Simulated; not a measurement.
# Single-point calculation of MoS

System: MoS (Fm-3m, 4 atoms in the cell).
Method: DFT PBEsol, scalar-relativistic, plane waves, PAW, spin-polarised.

The structure was built on a prototype by a generator; it need not be a known phase. It belongs to a series of runs on one base structure; here: antiferromagnetic, doubled cell, propagation vector (0, 0, 1/2).

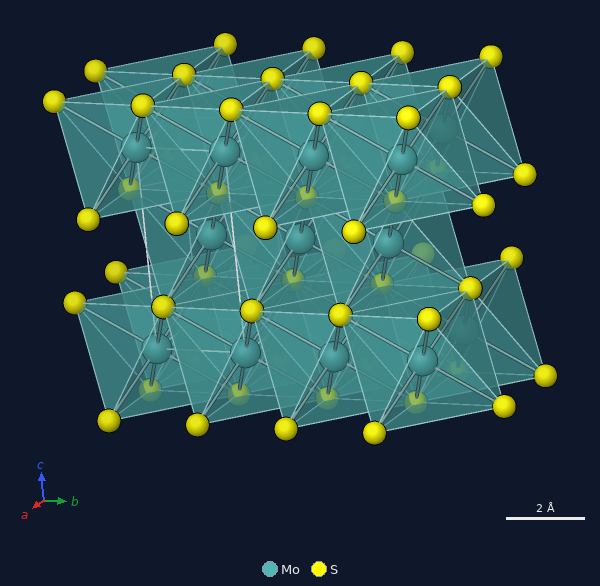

Fig. 1: The structure as given in the input (polyhedral view of the reduced cell, repeated 1 × 3 × 1, seen slightly off an axis; polyhedra are completed across the faces of the cell). An atom can appear more than once, as a periodic image.

The input
```yaml
crystal:
  lattice:
    - [0.0, 2.4478204267, 2.4478204267]
    - [2.4478204267, 0.0, 2.4478204267]
    - [4.8956408534, 4.8956408534, 0.0]
  atoms:
    - { symbol: Mo, position: [0.0, 1.0, 1.0], spin: 2.0 }
    - { symbol: S, position: [0.5, 0.5, 0.25] }
    - { symbol: Mo, position: [0.0, 1.0, 0.5], spin: -2.0 }
    - { symbol: S, position: [0.5, 0.5, 0.75] }
basis:
  ecutwfc: 420
kpoints:
  mp_grid: { grid: [14, 14, 7] }
hamiltonian:
  xc: pbesol
scf:
  occupations: { method: gaussian, width: 0.1 }
  lower_state_search: "off"
output:
  forces: true
  stress: true
  eigenvalues: true
  populations: true
  write_density: true
  write_potential: true
  elf: true
  volumetric_format: npy
magnetization:
  spin_polarized: true
```

Hardware: 1 thread of Intel Xeon @ 2.70GHz, 189 GiB of memory available, shared host.

Launch command:
```bash
dft run input.yaml --threads 1 --pin off --max-ram 2560MiB --backend cpu --events-out ev --progress --plain --runs-dir out
```

What the program printed
```
Engine: dft, x86_64-unknown-linux-gnu
Pseudopotentials: kind: paw
Pseudopotential: Mo, paw, valence charge 14, recommended cutoff 420 eV (normal), Mo.paw
Pseudopotential: S, paw, valence charge 6, recommended cutoff 420 eV (normal), S.paw
Functional definition: PBEsol
  exchange = pbesol_x
  correlation = pbesol_c
Crystal: 4 atoms, lattice volume = 58.668 Å³
Basis set: ecut = 420 eV, 1117 PW (Γ), exchange–correlation on 48×48×96 points (8 copies of the dense FFT grid, shifted against one another)
Bands: 27, of which v1, the nominal top of the filled ones, is band 20 counted from 1 (19 counted from 0)
Symmetry: 12 space group operations
Space group: R-3m (ITA 166), of the structure as read, at distance tolerance 3.9e-5 Å
Magnetic group: BNS 166.102 (UNI 1332), of the structure as read, at distance tolerance 3.9e-5 Å
k-points: 144 of 1372
Non-local potential: Mo, projectors of the file, l = 0: 3, l = 1: 2, l = 2: 2, l = 3: 1
Non-local potential: S, projectors of the file, l = 0: 2, l = 1: 2, l = 2: 2
PAW form: soft (Blöchl's): semilocal exchange-correlation on the pseudo side does not see the compensation charge
PAW frozen core: Mo, regenerated for the run's functional, and the local potential with it (the file was generated under x = pbe(κ = 0.804, μ = 0.2195149727645171), c = pbe(β = 0.06672455060314922))
PAW frozen core: S, regenerated for the run's functional, and the local potential with it (the file was generated under x = pbe(κ = 0.804, μ = 0.2195149727645171), c = pbe(β = 0.06672455060314922))
PAW one-centre angular grid: Mo, 590 points (default); XC on 64 Gauss nodes
PAW one-centre angular grid: S, 110 points (default); XC on 64 Gauss nodes
Initial density: superposition of atomic densities (chi_scale 0.1, normalization cell)
Starting moments: Σ|m| = 4 μB on 2 of 4 sites
Starting magnetic order: antiferromagnet; a translation exchanges its spin sublattices: spin-degenerate at every k-point
Initial wavefunctions: pseudopotential atomic-orbital guess
Functional: x = pbesol(κ = 0.804, μ = 0.12345679012345678), c = pbesol(β = 0.046)
SCF iter   1: F=—  HF=-11565.318072 eV  |F-HF|=—  |Δ(HF+E_count)|=         —  Δρ=6.71e-2 (↑6.71e-2 ↓6.71e-2)  dr2=5.56e0  dr2_m=1.61e0  M=0.000 μB ∫|m|=1.866 μB  β_m=0.30  ethr=3.10e-3  ⟨swp⟩=5.1  Hψ=17812  notcnv=0
preconditioner: auto → Kerker (q_TF=auto, 2.560 Å⁻¹)  [metal: Δε(μ)=0.008 eV  Ē_g=8.849 eV  σ=0.100 eV  W_gap=0.05  n_scr=16 (ndim 8)  ℏωp=23.7 eV  f_vac=0.000  D(μ)=4.47/eV (n_scr^D=48)]
spin=Collinear: Kerker preconditioning applied to the charge; magnetization (m = ρ↑ − ρ↓) channel mixes plain (no charge-response kernel on spin).
SCF iter   2: F=—  HF=-11564.518223 eV  |F-HF|=—  |Δ(HF+E_count)|=   8.00e-1  Δρ=4.52e-2 (↑4.52e-2 ↓4.52e-2)  dr2=1.78e0  dr2_m=8.20e-1  M=0.000 μB ∫|m|=1.811 μB  β_m=0.30  ethr=3.10e-3  ⟨swp⟩=2.4  Hψ=7106  notcnv=0  defer=154
SCF iter   3: F=—  HF=-11564.184830 eV  |F-HF|=—  |Δ(HF+E_count)|=   3.33e-1  Δρ=2.76e-2 (↑2.76e-2 ↓2.76e-2)  dr2=5.28e-2  dr2_m=3.82e-1  M=0.000 μB ∫|m|=1.836 μB  β_m=0.30  ethr=3.10e-3  ⟨swp⟩=2.1  Hψ=6039  notcnv=0  defer=154
SCF iter   4: F=—  HF=-11564.248770 eV  |F-HF|=—  |Δ(HF+E_count)|=   6.39e-2  Δρ=2.16e-2 (↑2.16e-2 ↓2.16e-2)  dr2=3.03e-2  dr2_m=2.46e-1  M=0.000 μB ∫|m|=1.667 μB  β_m=0.30  ethr=1.32e-4  ⟨swp⟩=2.1  Hψ=7929  notcnv=0  defer=156
SCF iter   5: F=—  HF=-11564.281044 eV  |F-HF|=—  |Δ(HF+E_count)|=   3.23e-2  Δρ=1.66e-2 (↑1.66e-2 ↓1.66e-2)  dr2=2.07e-4  dr2_m=1.48e-1  M=0.000 μB ∫|m|=1.563 μB  β_m=0.30  ethr=7.58e-5  ⟨swp⟩=2.0  Hψ=5365  notcnv=0  defer=156
SCF iter   6: F=—  HF=-11564.306251 eV  |F-HF|=—  |Δ(HF+E_count)|=   2.52e-2  Δρ=1.34e-2 (↑1.34e-2 ↓1.34e-2)  dr2=2.60e-4  dr2_m=9.67e-2  M=0.000 μB ∫|m|=1.450 μB  β_m=0.30  ethr=5.19e-7  ⟨swp⟩=2.1  Hψ=6730  notcnv=0  defer=156
SCF iter   7: F=—  HF=-11564.323754 eV  |F-HF|=—  |Δ(HF+E_count)|=   1.75e-2  Δρ=1.09e-2 (↑1.09e-2 ↓1.09e-2)  dr2=1.36e-4  dr2_m=6.44e-2  M=0.000 μB ∫|m|=1.351 μB  β_m=0.30  ethr=5.19e-7  ⟨swp⟩=2.0  Hψ=6711  notcnv=0  defer=156
SCF iter   8: F=—  HF=-11564.336373 eV  |F-HF|=—  |Δ(HF+E_count)|=   1.26e-2  Δρ=9.22e-3 (↑9.22e-3 ↓9.22e-3)  dr2=1.87e-4  dr2_m=4.56e-2  M=0.000 μB ∫|m|=1.255 μB  β_m=0.30  ethr=3.41e-7  ⟨swp⟩=2.1  Hψ=6721  notcnv=0  defer=156
Mixer restart at iter 8: flushing history
spin-set hold released at iteration 8 (site moments contracting): the magnetisation degrees of freedom join the quasi-Newton model from the next iteration; the mixer history was flushed
SCF iter   9: F=—  HF=-11564.345980 eV  |F-HF|=—  |Δ(HF+E_count)|=   9.61e-3  Δρ=7.85e-3 (↑7.85e-3 ↓7.85e-3)  dr2=1.83e-4  dr2_m=3.31e-2  M=0.000 μB ∫|m|=1.169 μB  β_m=0.41  ethr=3.41e-7  ⟨swp⟩=2.0  Hψ=5866  notcnv=0  defer=156
SCF iter  10: F=—  HF=-11564.372515 eV  |F-HF|=—  |Δ(HF+E_count)|=   2.65e-2  Δρ=4.19e-3 (↑4.19e-3 ↓4.19e-3)  dr2=9.21e-5  dr2_m=9.38e-3  M=0.000 μB ∫|m|=0.826 μB  β_m=0.65  ethr=3.41e-7  ⟨swp⟩=3.0  Hψ=8086  notcnv=0  defer=156
SCF iter  11: F=—  HF=-11564.392362 eV  |F-HF|=—  |Δ(HF+E_count)|=   1.98e-2  Δρ=1.35e-3 (↑1.35e-3 ↓1.35e-3)  dr2=1.72e-6  dr2_m=9.79e-4  M=0.000 μB ∫|m|=0.321 μB  β_m=0.91  ethr=2.30e-7  ⟨swp⟩=3.1  Hψ=9769  notcnv=0  defer=161
SCF iter  12: F=—  HF=-11564.396080 eV  |F-HF|=—  |Δ(HF+E_count)|=   3.72e-3  Δρ=1.67e-4 (↑1.67e-4 ↓1.67e-4)  dr2=2.04e-5  dr2_m=3.94e-6  M=0.000 μB ∫|m|=0.003 μB  β_m=0.96  ethr=4.30e-9  ⟨swp⟩=4.6  Hψ=11588  notcnv=0  defer=158
SCF iter  13: F=—  HF=-11564.396078 eV  |F-HF|=—  |Δ(HF+E_count)|=   1.33e-6  Δρ=4.23e-5 (↑4.23e-5 ↓4.23e-5)  dr2=2.38e-6  dr2_m=2.15e-7  M=0.000 μB ∫|m|=0.002 μB  β_m=0.93  ethr=4.30e-9  ⟨swp⟩=2.0  Hψ=6767  notcnv=0  defer=158
SCF iter  14: F=—  HF=-11564.396078 eV  |F-HF|=—  |Δ(HF+E_count)|=   1.54e-7  Δρ=1.40e-5 (↑1.40e-5 ↓1.40e-5)  dr2=3.32e-7  dr2_m=5.27e-8  M=0.000 μB ∫|m|=0.000 μB  β_m=0.88  ethr=4.30e-9  ⟨swp⟩=2.0  Hψ=6376  notcnv=0  defer=158
iter 15 did not close the SCF: its close was put off for a magnetic moment that had not settled (scf_convergence_deferred on its scf_iter line)
SCF iter  15: F=-11564.396078 eV  HF=-11564.396078 eV  |F-HF|=2.64e-9  |Δ(HF+E_count)|=   3.87e-9  Δρ=6.40e-6 (↑6.40e-6 ↓6.40e-6)  dr2=2.01e-8  dr2_m=1.63e-8  M=0.000 μB ∫|m|=0.000 μB  β_m=0.94  ethr=2.50e-10  ⟨swp⟩=12.2  Hψ=24880  notcnv=0
iter 16 did not close the SCF: its close was put off for a magnetic moment that had not settled (scf_convergence_deferred on its scf_iter line)
SCF iter  16: F=-11564.396078 eV  HF=-11564.396078 eV  |F-HF|=4.93e-10  |Δ(HF+E_count)|=   2.11e-8  Δρ=2.59e-6 (↑2.59e-6 ↓2.59e-6)  dr2=3.01e-9  dr2_m=2.91e-9  M=0.000 μB ∫|m|=0.000 μB  β_m=0.97  ethr=5.02e-11  ⟨swp⟩=4.9  Hψ=19889  notcnv=0
iter 17 did not close the SCF: its close was put off for a magnetic moment that had not settled (scf_convergence_deferred on its scf_iter line)
SCF iter  17: F=-11564.396078 eV  HF=-11564.396078 eV  |F-HF|=1.78e-10  |Δ(HF+E_count)|=   4.63e-9  Δρ=6.22e-7 (↑6.22e-7 ↓6.22e-7)  dr2=1.55e-11  dr2_m=1.99e-10  M=0.000 μB ∫|m|=0.000 μB  β_m=0.99  ethr=7.53e-12  ⟨swp⟩=4.2  Hψ=18819  notcnv=0
SCF iter  18: F=-11564.396078 eV  HF=-11564.396078 eV  |F-HF|=5.46e-12  |Δ(HF+E_count)|=  3.86e-10  Δρ=9.76e-8 (↑9.76e-8 ↓9.76e-8)  dr2=2.66e-12  dr2_m=4.04e-12  M=0.000 μB ∫|m|=0.000 μB  ethr=1.00e-12  ⟨swp⟩=4.0  Hψ=17354  notcnv=0
WARN: the starting moments were not kept: the SCF closed with an absolute magnetisation of 4.2e-6 μB, where they sum to 4 μB in size (2 sites). That is at most 0.1 of that sum. Measured as dr2_m measures the in/out step, that magnetisation stands 4.8e-12 eV from none, at or under the dr2_threshold of 1.0e-7 eV: it is no larger than a step whose dr2_m would equal this threshold. The system may hold no moment; this SCF shows only that its start led to no more than that. To try another start: raise the starting moments (crystal.atoms[].spin, magnetization.per_species, magnetization.initial_magnetization, or on a non-collinear deck that types none of these the spinor_matrix: blocks that start its atoms; where the total moment is fixed, keep their sum and leave initial_magnetization as it is; typed ones take the place of any that the run laid by itself, positive ones on a crystal's lanthanoids without a Hubbard term where scf.initial_density.shell_occupations: [] is typed) or, if the notice of its spin-set hold's release reads "site moments contracting" or "site moments show no strong build", lengthen the hold (scf.mixing.spin_hold: { on: { confirm: 4 } }). Each may lead to a state that holds a moment. A second SCF, from the converged charge density, with the starting moments and any scf.initial_density.shell_occupations laid on it anew, would have followed, and was not run: the deck does not ask for one (magnetization.retry_lost_moments is false, the default). To let it run, set magnetization.retry_lost_moments: true and run the deck again, where that key's refused combinations let it; where memory then withholds it, that run's warning says so.
SCF 1 converged in 18 iterations: F = -11564.396078 eV  dr2 = 2.66e-12
  greatest PAW one-centre occupation: 0.999 electrons in one spin orbital (limit 2), on the Mo atom at site 2 (counted from 0), in its partial waves of l = 0
```

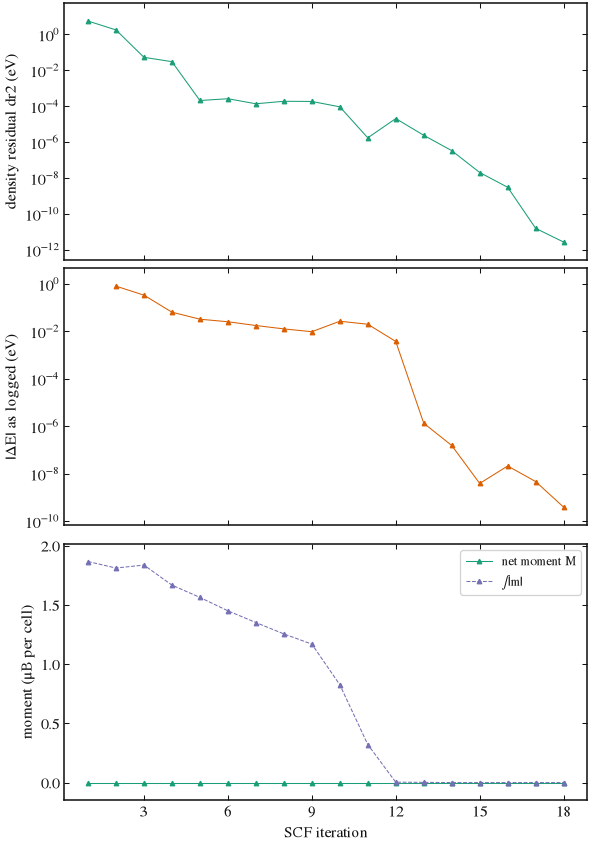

Fig. 2: Convergence of the self-consistent field: density residual dr2, size of the energy change and magnetic moment against the SCF iteration. The residual comes down, with one marked jump up, by a factor of about 10, at step 12. The net moment stays at 0.0 μB per cell, and ∫|m| falls to zero.

```
SCF converged after 18 iterations
Magnetization: 0.0000 μB (20.0000 up, 20.0000 down)
Absolute magnetization: 0.0000 μB (∫|ρ↑−ρ↓|, with the PAW one-centre terms)
Spin contamination: 0.0000 ħ² per cell (⟨S²⟩ above its minimum at these occupations)
Per-site moments (μB) at R_I (Å): [(7.925086545520628e-7, 1.00972592601375), (3.3005137000019173e-24, 1.00972592601375), (-7.925086545520628e-7, 1.00972592601375), (6.229485023757503e-24, 1.00972592601375)]
Free energy (F): -11564.396078 eV
Harris-Foulkes:  -11564.396078 eV  (|F-HF|=5.46e-12)
Internal energy: -11564.370433 eV  (E = F + TS)
E sigma→0 (E₀):  -11564.383256 eV
Entropy (-TS):   -0.025645 eV (-6.411 meV/atom)
Fermi energy:    17.392202 eV
--- Per-component energies (eV) ---
  E_band       = -122.959883
  E_kinetic    = 1110.753721
  E_local      = -2035.572657  (includes V_loc(G=0)·N_el)
  E_nonlocal   = 349.972676
  E_hartree    = 695.372197
  E_xc         = -560.350097
  E_vxc        = -636.283297  (∫ρ·V_xc dr)
  E_paw        = -7457.959765  (= ΣΔE_a)
  E_vpaw       = -302.574803  (= ΣTr[D̂ρ^β])
  E_aug_tail   = 0.000088  (compensation charges beyond the density's cutoff)
  E_ewald      = -3667.129094
  E_core_change = 0.542497  (= ΣΔE_core)
  E_smearing   = -0.025645  (= −TS)
  E_closure    = 0.000000  (closes the sum)
  Σ components = -11564.396078   (vs F -11564.396078, Δ=0.00e0)
--- Forces (eV/Å), atoms counted from 1 ---
  atom   1  Mo     0.00000000     0.00000000     0.00000000
  atom   2  S     -0.00000000    -0.00000000     0.00000000
  atom   3  Mo     0.00000000    -0.00000000     0.00000000
  atom   4  S      0.00000000     0.00000000    -0.00000000
  max |Σ_I F_I| component: 3.28e-28 eV/Å
--- Stress (GPa, compression-positive) ---
        0.007695      -0.000000       0.000000
       -0.000000       0.007695       0.000000
        0.000000       0.000000       0.007695
  P = ⅓ Tr σ = 0.0077 GPa (0.077 kbar)
--- Band table (eV; the first three rows and the last of 288) ---
  k-point 0 ↑: bands = ["-43.9877", "-43.9674", "-18.3352", "-18.1116", "-18.1116", "-18.0852", "-18.0852", "-18.0852", "0.8419", "2.9649", "8.4832", "10.8292", "10.8292", "14.4384", "14.4384", "14.4384", "14.8215", "14.8215", "14.8215", "15.2699", "15.2699", "17.4275", "17.4275", "18.2271", "19.8287", "21.1406", "22.7303"]
  k-point 1 ↑: bands = ["-43.9867", "-43.9684", "-18.3232", "-18.1103", "-18.1103", "-18.0979", "-18.0865", "-18.0865", "0.9222", "2.8141", "8.7255", "10.9137", "10.9137", "13.6673", "13.7342", "13.7342", "14.9603", "14.9603", "15.3191", "16.0423", "16.0423", "17.2323", "17.2323", "17.7780", "20.4525", "21.4672", "22.1347"]
  k-point 2 ↑: bands = ["-43.9839", "-43.9713", "-18.2892", "-18.1333", "-18.1067", "-18.1067", "-18.0902", "-18.0902", "1.1554", "2.4357", "9.3798", "11.1661", "11.1661", "12.5597", "12.8852", "12.8852", "15.2284", "15.2284", "15.7543", "16.7534", "16.7534", "17.1105", "17.2329", "17.2329", "21.0635", "21.0635", "21.5907"]
  k-point 143 ↓: bands = ["-43.9628", "-43.9625", "-18.2602", "-18.2541", "-18.2257", "-18.2134", "-18.1483", "-18.1377", "2.6252", "2.6539", "9.7552", "9.8965", "10.8714", "10.9258", "11.1961", "11.2314", "16.4796", "16.6662", "16.7560", "17.0721", "18.0929", "18.1952", "18.3838", "18.6137", "19.8677", "20.4347", "23.6110"]
--- Löwdin populations: 4 sites ---
  site symbol       q [e]    m [muB]
     0     Mo     13.9079     0.0000
     1      S      5.9152     0.0000
     2     Mo     13.9079    -0.0000
     3      S      5.9152     0.0000
  spilling = 0.008845 (of n_electrons = 40.000000)
```

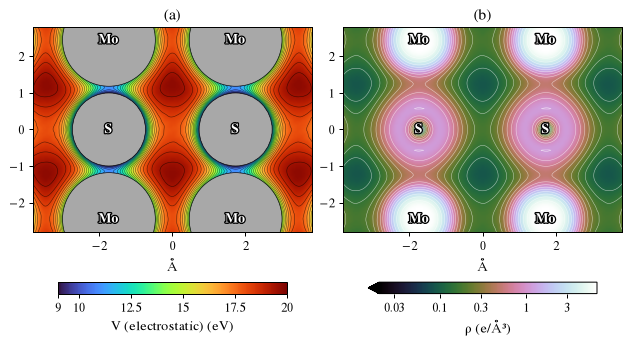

Fig. 3: (a) electrostatic potential energy of an electron; (b) valence pseudo-density on the (11̄0) plane of the calculation cell. Grey discs, where drawn, cover atomic cores. The section cuts through Mo and S sites. Mo–S (2.45 Å): ρ at the midpoint is about 0.5 e/Å³. Away from the nuclei the density in this plane falls to 0.09 e/Å³ at its lowest. Outside the cores the potential energy rises away from the atoms and is highest about 2.1 Å from the nearest atoms; outside the discs it spans about 10 eV, and its zero is arbitrary. The plotted fields are those of the smooth pseudo-waves, so they aren't physical inside the PAW spheres.

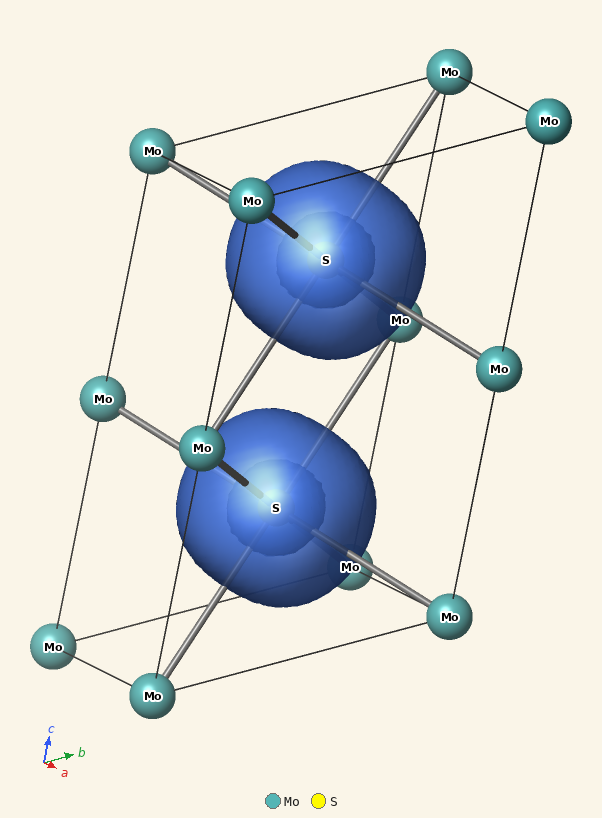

Fig. 4: Isosurface of the ELF at 0.65 (blue), seen slightly off an axis. Core shells and regions of very low density are left out. Sticks mark near contacts. The outline is the calculation cell. Profiles from the grid: Mo–S (2.45 Å): the ELF is about 0.30 at the midpoint.

Summary

| quantity | value |
| --- | --- |
| outcome | converged |
| space group (tolerance 0.01 Å) | Fm-3m (225) |
| electrons treated | 40 |
| free energy | −11564.3961 eV |
| Fermi energy | 17.392 eV |
| gap on the k-point mesh | none (metallic) |
| net moment of the cell | 0.00 μB |
| integrated absolute moment | 0.00 μB |
| pressure | 0.01 GPa |
| largest force (length of the vector) | under 0.001 eV/Å |
| wall time | 25 s |
| peak memory | 0.56 GiB |

Notes

The program warns: starting moments were lost or changed.
